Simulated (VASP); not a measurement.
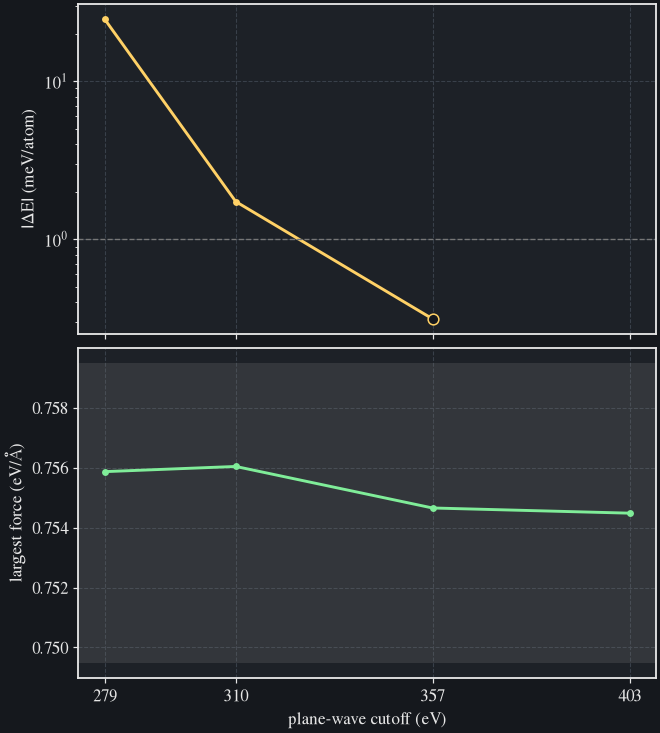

Scan of the plane-wave cutoff (density cutoff scaled with it).
System: Ge (R-3m, 2 atoms in the cell).
Method: HSE06, plane waves, standard recommended PAW potentials in VASP; 4×4×4 k-mesh, Fermi–Dirac smearing of 0.05 eV.
ΔE is the free energy less its value at the largest setting, 403.4 eV.
Dashed lines or grey bands mark the tolerance: 1 meV/atom and 0.005 eV/Å.
On logarithmic panels, open markers lie below the reference value and filled ones above.
The atoms sit off their equilibrium sites.

> From which setting is the free energy converged to 1 meV/atom?

The free energy is within 1 meV/atom of the largest setting's value from 356.8 eV on. It is off by 25 meV/atom at 279.3 eV and 1.7 meV/atom at 310.3 eV.

> How does the largest force behave (tolerance 0.005 eV/Å)?

The largest force is within 0.005 eV/Å of the largest setting's value at every setting shown, 279.3 eV included. The largest deviation is 0.002 eV/Å.

Cost: 4 timed runs behind this (inputs of 2 atoms) took 99 s to 3.5 min of wall time each, on one MPI rank (processor not recorded). Launch command: `vasp_std`. The hosts were shared with other jobs.
